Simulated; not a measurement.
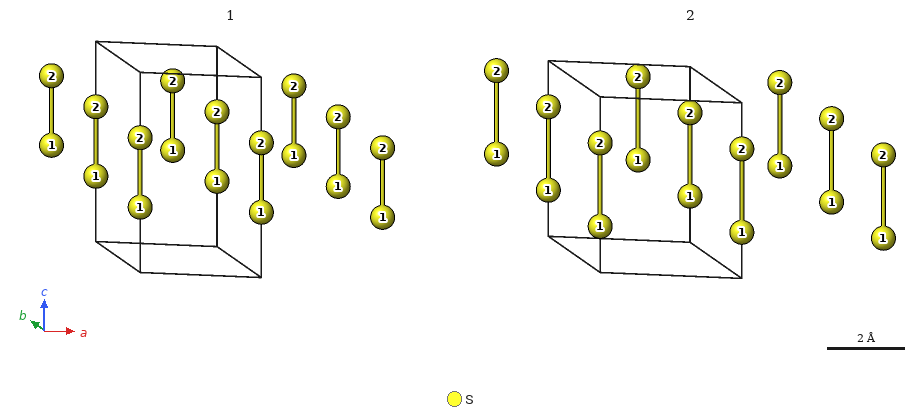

Two geometries of solid S (a generated structure, set up in P6/mmm) (coarse preliminary run), drawn at one scale. One is the start of a relaxation, the other its converged end. The picture is a ball-and-stick view of the cell of the calculation, repeated 2 × 2 × 1 with one cell outlined, seen slightly off an axis.

The calculation used DFT PBE, scalar-relativistic, plane waves, PAW. Settings: plane-wave cutoff 420 eV; k-point mesh 6 × 6 × 4; occupations gaussian; smearing width 0.1 eV; no spin polarisation; cell and atoms relaxed; force threshold 0.04 eV/Å; at most 70 steps.

Question: Which of the two is the end point?

Answer: Structure 1 is the relaxed one. The largest moves relative to the cell, 0.35 Å, are those of S1 and S2. S1 goes along +c. The drawn cell changes as follows: a = b 3.758 → 3.216 Å (−14.4 %), c 4.783 → 5.450 Å (+14.0 %); the volume changes by −16.5 %. Among the contacts that change: S1–S2 2.512 → 3.557 Å, S1–S2 (another image) 2.271 → 1.893 Å. The space group stays P6/mmm (No. 191). The energy falls by 737 meV per atom in 8 accepted moves (10 points after the start). Largest force component: 3.6 eV/Å at the start, 0.0033 eV/Å at the end. Pressure: −8.84 GPa at the start and 0.10 GPa at the end. The line search rejected the trial step at point 2 of the run, counted from 0. At 1 point the geometry stayed and the basis and grid were re-selected for the new cell (energy shift of 0.4 meV per atom at most each time). Cost: 8.9 s on 1 thread of Arm Neoverse V2, with other jobs on the host, peak memory 0.28 GiB.
